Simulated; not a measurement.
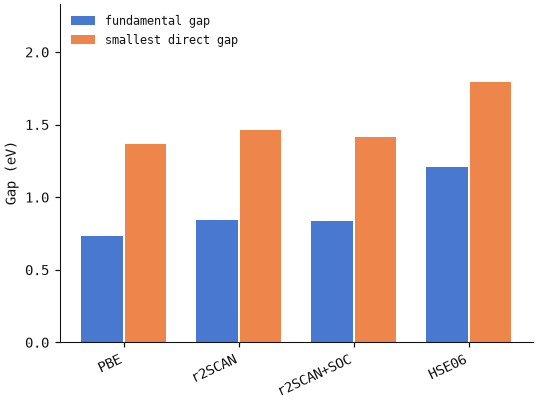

Gaps of MoSe₂, space group P6_3/mmc, 6 atoms in the cell, 2H (MoS2) bulk type, uniaxial (z) strain −3.0%, at several levels of theory on one cell (plane waves and PAW; edges over the mesh and the special points).

How does the gap depend on the level, and does its kind change?

In rising order: PBE 0.73 eV, r2SCAN+SOC 0.83 eV, r2SCAN 0.84 eV and HSE06 1.21 eV. It is indirect at every level.

Run times: 4 timed runs behind this took 4.7 to 45 s of wall time each, on 2 threads of AMD EPYC 7R13 (Zen 3), plus one NVIDIA H100 GPU for 2 of the runs. Shared hosts; development build.
